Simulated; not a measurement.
System: HfZr₂Te₆, space group P-31m (No. 162) (cell built by us, not taken from a database).

Input of the run:
```
crystal:
  lattice:
    - [6.8713202777, 0.0, 0.0]
    - [-3.4356601388, 5.950737918, 0.0]
    - [0.0, 0.0, 7.0786423813]
  atoms:
    - { symbol: Zr, position: [0.3333333333, 0.6666666667, 0.0] }
    - { symbol: Zr, position: [0.6666666667, 0.3333333333, 0.0] }
    - { symbol: Hf, position: [0.0, 0.0, 0.0] }
    - { symbol: Te, position: [0.6688416348, 0.0, 0.7462590289] }
    - { symbol: Te, position: [0.3311583652, 0.3311583652, 0.7462590289] }
    - { symbol: Te, position: [0.0, 0.6688416348, 0.7462590289] }
    - { symbol: Te, position: [0.3311583652, 0.0, 0.2537409711] }
    - { symbol: Te, position: [0.0, 0.3311583652, 0.2537409711] }
    - { symbol: Te, position: [0.6688416348, 0.6688416348, 0.2537409711] }
basis:
  ecutwfc: 420
kpoints:
  mp_grid: { grid: [6, 6, 6] }
hamiltonian:
  xc: pbe
scf:
  occupations: { method: fermi_dirac, width: 0.15 }
output:
  eigenvalues: true
phonons:
  method: dfpt
  eigenvectors: true
```

Run as:
```bash
dft run input.yaml --threads 4 --pin off --max-ram 8192MiB --backend cpu --events-out ev --progress --plain --runs-dir out
```

Method: harmonic phonon frequencies at the zone centre with atoms at rest in the given cell, without the long-range term of polar modes, the three translations left out, imaginary frequencies are negative; plane waves with PAW datasets, Γ-centred k mesh. Level: PBE, no spin polarisation.

- wave cutoff: 420 eV
- k mesh: 6×6×6
- occupations: Fermi–Dirac
- smearing width: 0.15 eV
- pressure: 0 GPa
- phonon method: linear response

What does the calculation give for the zone-centre optical phonon frequencies (the three acoustic modes are left out)?

No frequency is imaginary, so the structure is stable to these displacements (zone-boundary modes weren't tested here). The highest mode lies at 197.6 cm⁻¹.

```json
{"frequency (cm⁻¹)": "59.0"}
{"frequency (cm⁻¹)": "63.3"}
{"frequency (cm⁻¹)": "77.8"}
{"frequency (cm⁻¹)": "77.8"}
{"frequency (cm⁻¹)": "84.5"}
{"frequency (cm⁻¹)": "84.5"}
{"frequency (cm⁻¹)": "96.6"}
{"frequency (cm⁻¹)": "96.6"}
{"frequency (cm⁻¹)": "105.4"}
{"frequency (cm⁻¹)": "105.4"}
{"frequency (cm⁻¹)": "111.3"}
{"frequency (cm⁻¹)": "111.3"}
{"frequency (cm⁻¹)": "112.1"}
{"frequency (cm⁻¹)": "112.1"}
{"frequency (cm⁻¹)": "125.5"}
{"frequency (cm⁻¹)": "127.8"}
{"frequency (cm⁻¹)": "134.6"}
{"frequency (cm⁻¹)": "136.1"}
{"frequency (cm⁻¹)": "153.2"}
{"frequency (cm⁻¹)": "161.0"}
{"frequency (cm⁻¹)": "161.0"}
{"frequency (cm⁻¹)": "179.9"}
{"frequency (cm⁻¹)": "179.9"}
{"frequency (cm⁻¹)": "197.6"}
```

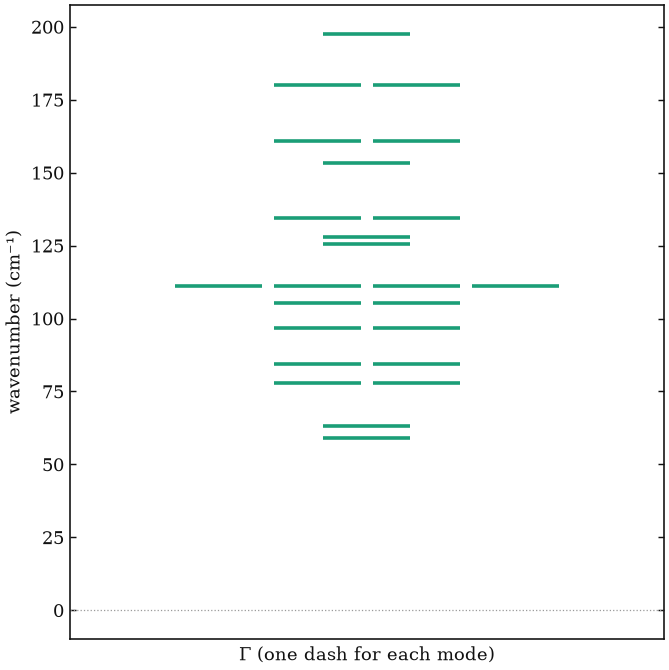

Limits of the calculation: metal sensitive to the k mesh.

The PBE phonon run behind this needed 39 min of wall time on 4 threads of Arm Neoverse V1, with a peak memory of 6.6 GiB. The host was shared with other jobs. The program was a development build.
